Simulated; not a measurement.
**AlGa3N4: geometry relaxation (part 2 of 3)**

Continued. System: AlGa3N4 (8 atoms in the cell). Method: DFT, PBE, plane waves, PAW, no spin polarisation; cutoff 420 eV, 6×8×4 k-mesh, Fermi–Dirac smearing of 0.02 eV. The structure was built on a prototype by a generator; it need not be a known phase.

Geometry of the input (Å; fractional positions):
```
4.8328  0.0000  0.0000
0.0000  2.9595  0.0000
0.0000  0.0000  5.1260
Al 0.0000  0.0000  0.6667
Ga 0.0000  0.5000  0.1667
Ga 0.5000  0.5000  0.8333
Ga 0.5000  0.0000  0.3333
N  0.6250  0.0000  0.6667
N  0.6250  0.5000  0.1667
N  0.1250  0.5000  0.8333
N  0.1250  0.0000  0.3333
```

The program's output, continued:
```
relax step   6: F+E_penalty+E_count = -13427.80786878 eV  Δ(F+E_penalty+E_count) = -6.106e-5 eV  max|allowed force component| = 1.327e-3 eV/Å  Δτ_max = 0.0017 Å  P = -0.001 GPa  Ω = 90.716 Å³  energy of the carried Pulay correction = -5.523e-2 eV  (5 SCF iters, dr2 threshold 5.41e-8 eV, accepted)
Basis set: ecut = 420 eV, 1777 PW (Γ), exchange–correlation on 72×48×80 points (8 copies of the dense FFT grid, shifted against one another)
Initial wavefunctions: pseudopotential atomic-orbital guess (no wavefunctions were taken with the density)
iter 1 solved again at ethr=1.79e-6 eV; its pass at ethr=3.10e-3 eV (dr2=1.11e-3 eV) is discarded
SCF iter   1: F=—  HF=-13427.936076 eV  |F-HF|=—  |Δ(HF+E_count)|=         —  Δρ=3.01e-3  dr2=9.61e-4  ethr=1.79e-6  ⟨swp⟩=2.2  Hψ=16521  notcnv=0
preconditioner: auto → Resta (q_TF=auto, 2.561 Å⁻¹)  ε∞=4.6  [insulator: Δε(μ)=2.301 eV  Ē_g=16.111 eV  σ=0.020 eV  W_gap=1.00  n_scr=22 (ndim 8)  ℏωp=30.7 eV  f_vac=0.002  D(μ)=0.00/eV (n_scr^D=0)  ε∞_Penn≈4.6]
SCF iter   2: F=—  HF=-13427.957681 eV  |F-HF|=—  |Δ(HF+E_count)|=   2.16e-2  Δρ=1.48e-3  dr2=1.76e-4  ethr=1.55e-6  ⟨swp⟩=2.0  Hψ=4289  notcnv=0
SCF iter   3: F=—  HF=-13427.964204 eV  |F-HF|=—  |Δ(HF+E_count)|=   6.52e-3  Δρ=5.66e-4  dr2=2.68e-5  ethr=2.85e-7  ⟨swp⟩=2.1  Hψ=3435  notcnv=0
SCF iter   4: F=—  HF=-13427.965199 eV  |F-HF|=—  |Δ(HF+E_count)|=   9.95e-4  Δρ=3.46e-5  dr2=3.73e-7  ethr=4.32e-8  ⟨swp⟩=2.0  Hψ=4900  notcnv=0
SCF iter   5: F=—  HF=-13427.965200 eV  |F-HF|=—  |Δ(HF+E_count)|=   9.38e-7  Δρ=1.54e-5  dr2=8.87e-8  ethr=6.02e-10  ⟨swp⟩=2.0  Hψ=4895  notcnv=0
SCF iter   6: F=—  HF=-13427.965200 eV  |F-HF|=—  |Δ(HF+E_count)|=   6.56e-7  Δρ=3.46e-6  dr2=1.26e-8  ethr=1.43e-10  ⟨swp⟩=3.0  Hψ=4900  notcnv=0
SCF iter   7: F=—  HF=-13427.965201 eV  |F-HF|=—  |Δ(HF+E_count)|=   1.14e-8  Δρ=1.34e-6  dr2=2.23e-9  ethr=2.03e-11  ⟨swp⟩=2.0  Hψ=3678  notcnv=0
SCF iter   8: F=—  HF=-13427.965201 eV  |F-HF|=—  |Δ(HF+E_count)|=   1.59e-9  Δρ=7.90e-7  dr2=6.16e-10  ethr=3.59e-12  ⟨swp⟩=2.0  Hψ=4687  notcnv=0
SCF iter   9: F=-13427.965201 eV  HF=-13427.965201 eV  |F-HF|=1.82e-11  |Δ(HF+E_count)|=  2.73e-11  Δρ=1.62e-7  dr2=2.43e-11  ethr=1.00e-12  ⟨swp⟩=4.0  Hψ=13103  notcnv=0
SCF 7 converged in 9 iterations: F = -13427.965201 eV  dr2 = 2.43e-11
relax step   7: F+E_penalty+E_count = -13427.96520051 eV  Δ(F+E_penalty+E_count) = -1.573e-1 eV  max|allowed force component| = 2.224e-3 eV/Å  Δτ_max = 0.0000 Å  P = +2.190 GPa  Ω = 90.716 Å³  stress off target by 2.23e0 GPa  SCF on the basis re-selected at this cell (its energy is not comparable with the rows above)  (9 SCF iters)
basis re-selected at this cell: Δ(F+E_penalty+E_count) = -1.573e-1 eV, ΔP = +2.191 GPa vs the last step (what re-selecting the basis moved, of the pressure what is left beyond the Pulay correction that the steps carried, after the strain that the cell walked since its last selection, with what the two solves' SCF thresholds leave and, on support functions, any second-order correction that the steps lacked; it is no measure of the basis error at this ecutwfc). The dense FFT grid was sized anew with the basis: this SCF ran on 36×24×40 points, the steps before it on 36×20×36, so part of this shift can come from that change (see relax.cell in the input reference). This SCF's stress stands 2.23e0 GPa from its target on what of the cell is left free (relax.cell.stress_tol is 5.00e-2 GPa) and its largest allowed force component is 2.22e-3 eV/Å (relax.f_tol is 5.00e-3 eV/Å): not within both, so this SCF does not close the relaxation
Crystal: 8 atoms, lattice volume = 91.713 Å³
Basis set: ecut = 420 eV, 1821 PW (Γ), exchange–correlation on 72×48×80 points (8 copies of the dense FFT grid, shifted against one another)
iter 1 solved again at ethr=7.95e-6 eV; its pass at ethr=3.10e-3 eV (dr2=4.93e-3 eV) is discarded
SCF iter   1: F=—  HF=-13427.970571 eV  |F-HF|=—  |Δ(HF+E_count)|=         —  Δρ=2.17e-3  dr2=4.95e-3  ethr=7.95e-6  ⟨swp⟩=2.3  Hψ=12019  notcnv=0
preconditioner: auto → Resta (q_TF=auto, 2.556 Å⁻¹)  ε∞=4.6  [insulator: Δε(μ)=2.205 eV  Ē_g=16.028 eV  σ=0.020 eV  W_gap=1.00  n_scr=22 (ndim 8)  ℏωp=30.5 eV  f_vac=0.002  D(μ)=0.00/eV (n_scr^D=0)  ε∞_Penn≈4.6]
SCF iter   2: F=—  HF=-13427.969232 eV  |F-HF|=—  |Δ(HF+E_count)|=   1.34e-3  Δρ=4.81e-4  dr2=2.14e-4  ethr=7.95e-6  ⟨swp⟩=2.0  Hψ=4111  notcnv=0
SCF iter   3: F=—  HF=-13427.969250 eV  |F-HF|=—  |Δ(HF+E_count)|=   1.80e-5  Δρ=2.79e-4  dr2=6.36e-5  ethr=3.46e-7  ⟨swp⟩=1.3  Hψ=3283  notcnv=0
SCF iter   4: F=—  HF=-13427.969270 eV  |F-HF|=—  |Δ(HF+E_count)|=   1.92e-5  Δρ=5.59e-5  dr2=3.06e-6  ethr=1.03e-7  ⟨swp⟩=3.0  Hψ=5384  notcnv=0
SCF iter   5: F=-13427.969270 eV  HF=-13427.969270 eV  |F-HF|=2.63e-7  |Δ(HF+E_count)|=   4.27e-8  Δρ=3.15e-5  dr2=6.42e-7  ethr=1.29e-9  ⟨swp⟩=8.0  Hψ=20742  notcnv=0
SCF 8 converged in 5 iterations: F = -13427.969270 eV  dr2 = 6.42e-7
relax step   8: F+E_penalty+E_count = -13427.96926999 eV  Δ(F+E_penalty+E_count) = -4.069e-3 eV  max|allowed force component| = 4.146e-3 eV/Å  Δτ_max = 0.0004 Å  P = +0.181 GPa  Ω = 91.713 Å³  energy of the carried Pulay correction = -3.254e-3 eV  (5 SCF iters, dr2 threshold 8.00e-7 eV, accepted)
Crystal: 8 atoms, lattice volume = 91.805 Å³
iter 1 solved again at ethr=7.31e-8 eV; its pass at ethr=3.10e-3 eV (dr2=4.54e-5 eV) is discarded
SCF iter   1: F=—  HF=-13427.969006 eV  |F-HF|=—  |Δ(HF+E_count)|=         —  Δρ=2.06e-4  dr2=4.55e-5  ethr=7.31e-8  ⟨swp⟩=2.5  Hψ=11670  notcnv=0
preconditioner: auto → Resta (q_TF=auto, 2.556 Å⁻¹)  ε∞=4.6  [insulator: Δε(μ)=2.212 eV  Ē_g=16.024 eV  σ=0.020 eV  W_gap=1.00  n_scr=22 (ndim 8)  ℏωp=30.5 eV  f_vac=0.002  D(μ)=0.00/eV (n_scr^D=0)  ε∞_Penn≈4.6]
SCF iter   2: F=—  HF=-13427.969012 eV  |F-HF|=—  |Δ(HF+E_count)|=   6.04e-6  Δρ=5.32e-5  dr2=2.97e-6  ethr=7.31e-8  ⟨swp⟩=2.0  Hψ=3559  notcnv=0
SCF iter   3: F=—  HF=-13427.969013 eV  |F-HF|=—  |Δ(HF+E_count)|=   5.80e-7  Δρ=3.22e-5  dr2=1.01e-6  ethr=4.78e-9  ⟨swp⟩=2.0  Hψ=4723  notcnv=0
SCF iter   4: F=—  HF=-13427.969014 eV  |F-HF|=—  |Δ(HF+E_count)|=   6.74e-7  Δρ=1.10e-5  dr2=1.02e-7  ethr=1.62e-9  ⟨swp⟩=2.0  Hψ=4510  notcnv=0
SCF iter   5: F=-13427.969014 eV  HF=-13427.969014 eV  |F-HF|=9.00e-9  |Δ(HF+E_count)|=   4.28e-8  Δρ=3.76e-6  dr2=8.61e-9  ethr=1.50e-10  ⟨swp⟩=8.0  Hψ=17107  notcnv=0
SCF 9 converged in 5 iterations: F = -13427.969014 eV  dr2 = 8.61e-9
relax step   9: F+E_penalty+E_count = -13427.96901360 eV  Δ(F+E_penalty+E_count) = +2.564e-4 eV  max|allowed force component| = 1.194e-3 eV/Å  Δτ_max = 0.0003 Å  P = +0.004 GPa  Ω = 91.805 Å³  energy of the carried Pulay correction = -3.566e-3 eV  (5 SCF iters, dr2 threshold 9.31e-8 eV, accepted)
iter 1 solved again at ethr=4.90e-8 eV; its pass at ethr=3.10e-3 eV (dr2=3.04e-5 eV) is discarded
SCF iter   1: F=—  HF=-13427.971233 eV  |F-HF|=—  |Δ(HF+E_count)|=         —  Δρ=3.92e-4  dr2=3.78e-6  ethr=4.90e-8  ⟨swp⟩=3.0  Hψ=18671  notcnv=0
preconditioner: auto → Resta (q_TF=auto, 2.556 Å⁻¹)  ε∞=4.6  [insulator: Δε(μ)=2.213 eV  Ē_g=16.024 eV  σ=0.020 eV  W_gap=1.00  n_scr=22 (ndim 8)  ℏωp=30.5 eV  f_vac=0.001  D(μ)=0.00/eV (n_scr^D=0)  ε∞_Penn≈4.6]
SCF iter   2: F=—  HF=-13427.972318 eV  |F-HF|=—  |Δ(HF+E_count)|=   1.08e-3  Δρ=1.99e-4  dr2=1.05e-6  ethr=6.09e-9  ⟨swp⟩=2.0  Hψ=4311  notcnv=0
SCF iter   3: F=—  HF=-13427.972662 eV  |F-HF|=—  |Δ(HF+E_count)|=   3.44e-4  Δρ=3.58e-5  dr2=8.35e-8  ethr=1.69e-9  ⟨swp⟩=2.9  Hψ=5052  notcnv=0
SCF iter   4: F=—  HF=-13427.972673 eV  |F-HF|=—  |Δ(HF+E_count)|=   1.06e-5  Δρ=3.02e-6  dr2=3.47e-9  ethr=1.35e-10  ⟨swp⟩=2.0  Hψ=4879  notcnv=0
SCF iter   5: F=—  HF=-13427.972673 eV  |F-HF|=—  |Δ(HF+E_count)|=   1.27e-8  Δρ=1.31e-6  dr2=6.45e-10  ethr=5.60e-12  ⟨swp⟩=2.0  Hψ=4637  notcnv=0
SCF iter   6: F=—  HF=-13427.972673 eV  |F-HF|=—  |Δ(HF+E_count)|=   7.70e-9  Δρ=3.40e-7  dr2=1.34e-10  ethr=1.04e-12  ⟨swp⟩=2.0  Hψ=4819  notcnv=0
SCF iter   7: F=-13427.972673 eV  HF=-13427.972673 eV  |F-HF|=2.18e-11  |Δ(HF+E_count)|=  1.24e-10  Δρ=1.66e-7  dr2=2.57e-11  ethr=1.00e-12  ⟨swp⟩=5.0  Hψ=11392  notcnv=0
SCF 10 converged in 7 iterations: F = -13427.972673 eV  dr2 = 2.57e-11
relax step  10: F+E_penalty+E_count = -13427.97267315 eV  Δ(F+E_penalty+E_count) = -3.660e-3 eV  max|allowed force component| = 1.196e-3 eV/Å  Δτ_max = 0.0000 Å  P = +0.012 GPa  Ω = 91.805 Å³  stress off target by 1.46e-2 GPa  SCF on the basis re-selected at this cell (its energy is not comparable with the rows above)  (7 SCF iters)
```

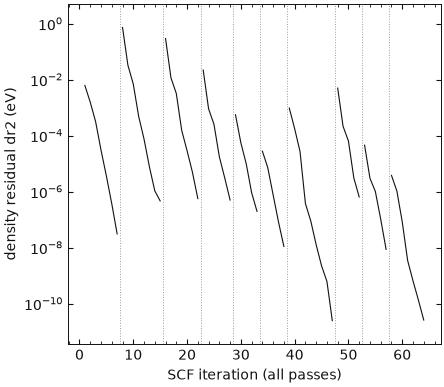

Fig. 1: Convergence of the self-consistent field: density residual dr2 against the SCF iteration. The dotted lines part the SCF passes of the relaxation: geometry steps, rejected trials and re-solves on a re-selected basis. The 10 passes take 5 to 9 iterations each, 64 in all.

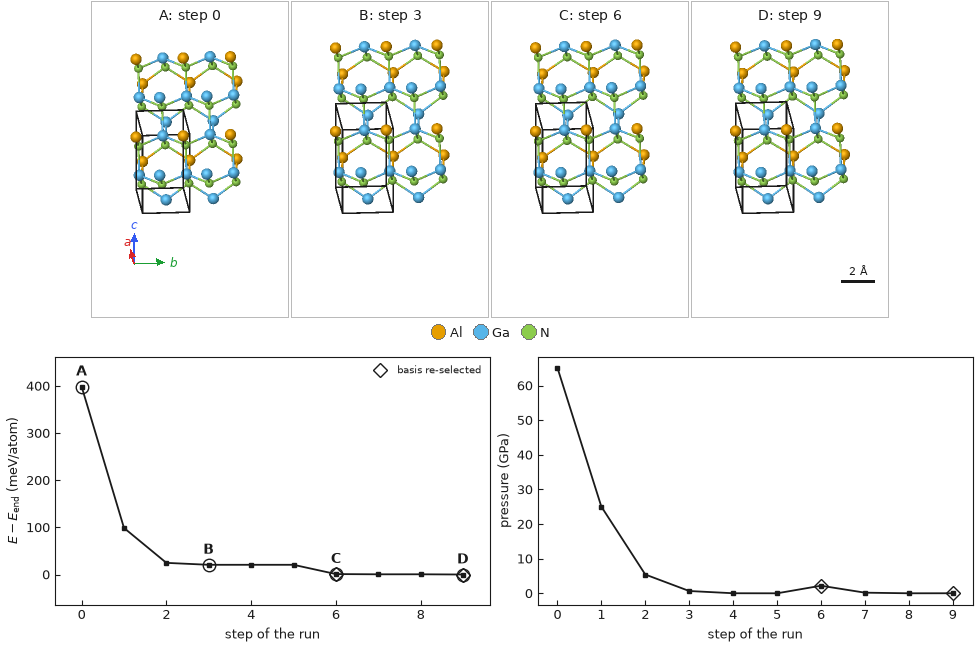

Fig. 2: Frames of the relaxation (ball-and-stick view of the cell of the calculation, repeated 1 × 2 × 2, seen at an oblique angle) above the curves, on which the letters mark them (the first geometry is step 0 here and step 1 in the log).

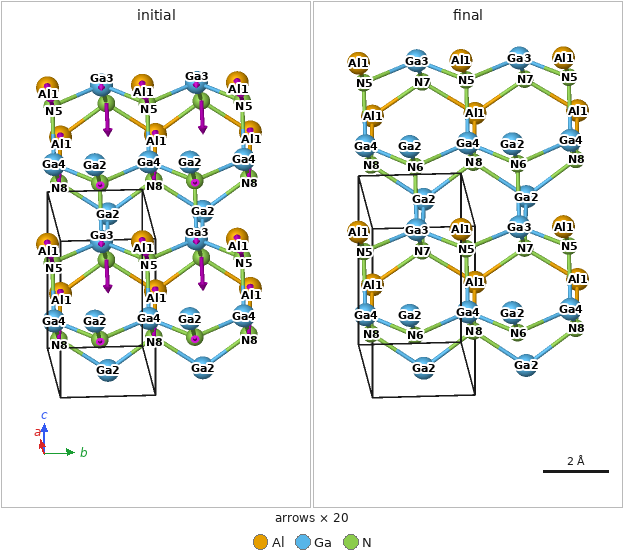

Fig. 3: Before (left) and after (right) the relaxation, at one scale (ball-and-stick view of the cell of the calculation, repeated 1 × 2 × 2, seen at an oblique angle). The pink arrows give the displacements (without the part carried along by the change of the cell), magnified 20 times. The energy falls by 398 meV per atom in 7 geometry steps. The largest force component goes from 1.5 to 0.0012 eV/Å. The pressure goes from 65.12 to 0.01 GPa. N7 moves most relative to the cell: 0.056 Å. Largest moves by element: N 0.056 Å, Ga 0.012 Å, Al 0.011 Å. The drawn cell changes as follows: a 4.833 → 5.193 Å (+7.5 %), b 2.959 → 3.195 Å (+8.0 %), c 5.126 → 5.532 Å (+7.9 %); the volume changes by +25.2 %. Among the contacts that change: Ga3–N7 1.812 → 1.985 Å, Ga2–N7 1.812 → 1.982 Å, Ga2–N6 1.812 → 1.972 Å, Ga3–N5 1.812 → 1.964 Å. Among the angles that change: N7–Al1–N7 109.5° → 112.7°, Al1–N7–Al1 109.5° → 112.7°, Ga2–N7–Ga3 109.5° → 107.0°. The space group stays Pm (No. 6). The energy change given includes the shifts at the re-selections in mid-walk, which come without any move. A last SCF at the same geometry on a re-selected plane-wave basis shifts the energy by −0.5 meV per atom. (Atoms are counted from 1 in the order of the input.)

```
basis re-selected at this cell: Δ(F+E_penalty+E_count) = -3.660e-3 eV, ΔP = +0.008 GPa vs the last step (what re-selecting the basis moved, of the pressure what is left beyond the Pulay correction that the steps carried, after the strain that the cell walked since its last selection, with what the two solves' SCF thresholds leave and, on support functions, any second-order correction that the steps lacked; it is no measure of the basis error at this ecutwfc). This SCF's stress stands 1.46e-2 GPa from its target on what of the cell is left free (relax.cell.stress_tol is 5.00e-2 GPa) and its largest allowed force component is 1.20e-3 eV/Å (relax.f_tol is 5.00e-3 eV/Å): within both
SCF converged after 7 iterations
Free energy (F): -13427.972673 eV
Harris-Foulkes:  -13427.972673 eV  (|F-HF|=2.18e-11)
Internal energy: -13427.972673 eV  (E = F + TS)
E sigma→0 (E₀):  -13427.972673 eV
Fermi energy:    9.848884 eV
--- Per-component energies (eV) ---
  E_band       = -32.733452
  E_kinetic    = 896.810052
  E_local      = -6670.347965  (includes V_loc(G=0)·N_el)
  E_nonlocal   = 1478.323252
  E_hartree    = 3053.609213
  E_xc         = -486.796840
  E_vxc        = -508.503779  (∫ρ·V_xc dr)
  E_paw        = -6956.485847  (= ΣΔE_a)
  E_vpaw       = -1336.233937  (= ΣTr[D̂ρ^β])
  E_aug_tail   = 0.000274  (compensation charges beyond the density's cutoff)
  E_ewald      = -4743.084811
  E_smearing   = -0.000000  (= −TS)
  E_closure    = -0.000000  (closes the sum)
  Σ components = -13427.972673   (vs F -13427.972673, Δ=0.00e0)
--- Forces (eV/Å), atoms counted from 1 ---
  atom   1  Al     0.00000738     0.00000000     0.00046537
  atom   2  Ga     0.00010981     0.00000000    -0.00051854
  atom   3  Ga     0.00058935     0.00000000    -0.00112956
  atom   4  Ga     0.00057008     0.00000000     0.00114873
  atom   5  N     -0.00039720     0.00000000    -0.00027987
  atom   6  N     -0.00119922    -0.00000000     0.00027481
  atom   7  N      0.00035618    -0.00000000     0.00081273
  atom   8  N     -0.00005880    -0.00000000    -0.00077405
  max |Σ_I F_I| component: 2.24e-5 eV/Å
--- Stress (GPa, compression-positive) ---
        0.012146       0.000000      -0.000331
        0.000000       0.008872       0.000000
       -0.000297       0.000000       0.014581
  P = ⅓ Tr σ = 0.0119 GPa (0.119 kbar)
--- Band table (eV; the first three rows and the last of 70) ---
  k-point 0: bands = ["-6.8507", "-6.0457", "-5.8373", "-5.6006", "-4.5668", "-4.5652", "-4.5505", "-4.5129", "-4.4720", "-4.4302", "-4.4195", "-4.3879", "-4.3407", "-4.2913", "-4.2884", "-4.2400", "-3.3924", "-3.2701", "-2.7252", "2.0540", "2.6649", "3.8519", "4.8420", "6.2308", "6.6751", "7.6495", "7.7439", "7.9293", "8.6535", "8.7091", "8.7395", "10.9523", "13.2383", "13.9506", "14.4560", "15.0684", "17.5940", "18.2040", "18.7187"]
  k-point 1: bands = ["-6.7029", "-6.0936", "-5.8470", "-5.6179", "-4.5641", "-4.5521", "-4.5162", "-4.5013", "-4.4662", "-4.4328", "-4.4259", "-4.3866", "-4.3476", "-4.3100", "-4.2989", "-4.2474", "-3.8411", "-3.1666", "-2.6635", "2.2852", "3.1057", "4.0713", "4.6778", "6.4135", "6.7843", "7.2804", "7.4552", "7.6370", "7.9713", "8.5415", "8.6242", "11.9360", "13.8875", "14.0728", "14.6815", "15.3426", "17.2287", "17.7766", "18.1178"]
```

The PBE relaxation behind this (8 atoms in its input) took 78 s of wall time on 2 threads of AMD EPYC 7R13 (Zen 3), with a peak memory of 0.64 GiB. The command was `dft run input.yaml --threads 2 --pin off --max-ram 29491MiB --backend cpu --events-out ev --progress --plain --runs-dir out`. The host was shared, so the time is rough. The program was a development build.
